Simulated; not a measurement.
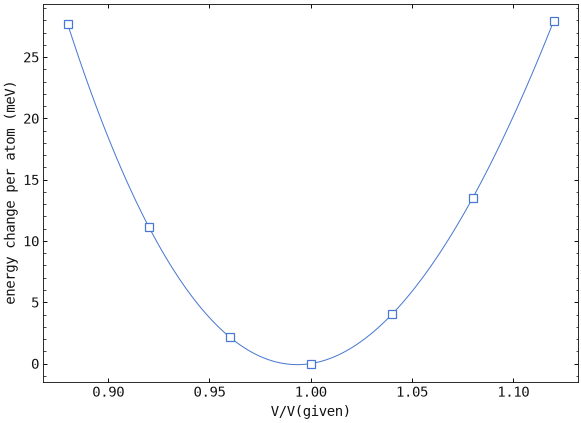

The plot gives the computed energy change per atom against V/V(given).

Calculation: plane-wave DFT, scalar-relativistic PAW made under PBE with cores redone for the functional, no dispersion; the given relaxed cell is scaled uniformly, energy at zero smearing counts from the unscaled cell, pressure at the given Fermi-Dirac smearing is positive in compression. Level: PBE, no spin polarisation.

**For which of these solids was it computed?**
A. Ni, P6_3/mmc (No. 194), 10.9 Å³/atom
B. Lu, Fd-3m (No. 227), 50.7 Å³/atom
C. Hg, Fm-3m (No. 225), 32.0 Å³/atom

B, Lu: energy change per atom from 0.00 meV to 27.96 meV, V0 50.4 Å³/atom, B0 12.3 GPa. The others give: Hg, energy change per atom from 0.00 meV to 9.94 meV; Ni, energy change per atom from 0 meV to 121 meV, V0 10.87 Å³/atom, B0 200 GPa.

For Hg, limits of the calculation: no dispersion: the cell expands far past the measured one.

For Ni, limits of the calculation: held non-magnetic: a magnetic state may lie lower.

Run times: 21 timed runs behind this (PBE equation of state) took 2.4 to 12 s of wall time each (median 5.9 s), on one thread of Intel Xeon Platinum 8259CL (Skylake/Cascade Lake). The hosts were shared, so the times are rough. The program was a development build.
